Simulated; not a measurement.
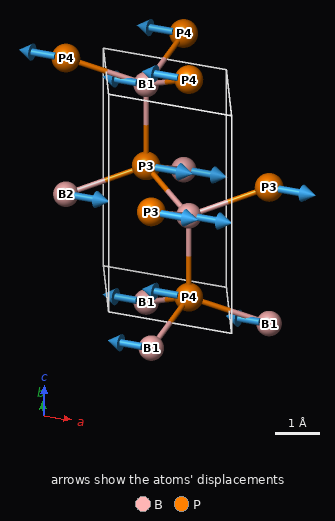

One vibrational mode of solid BP (a generated structure) at the zone centre. Displacements are drawn as blue arrows; their common scale and sign are arbitrary. A ball-and-stick model of the cell of the calculation, seen from a free direction.

Theory: DFT PBE, scalar-relativistic, plane waves, PAW. (plane-wave cutoff 420 eV; k-point mesh 12 × 12 × 6; occupations fixed; no spin polarisation)

Frequencies are those without the non-analytic (LO–TO) term.

### What mode is this, and where does it lie in the spectrum?

This is the E₂ mode (doubly degenerate; one member of the set is drawn) at 215 cm⁻¹, the lowest optical level, Raman-active by symmetry. All motion is along a; atoms of one kind move against one another, with no net shift of any sublattice; it mainly bends the B–P bonds; the kinetic energy is shared as P 76 %, B 24 %.

The PBE phonon run behind this took 3.4 min (wall time) on one thread of Intel Xeon 6975P-C (Granite Rapids), with a peak memory of 0.96 GiB. The host was shared with other jobs. The program was a development build.
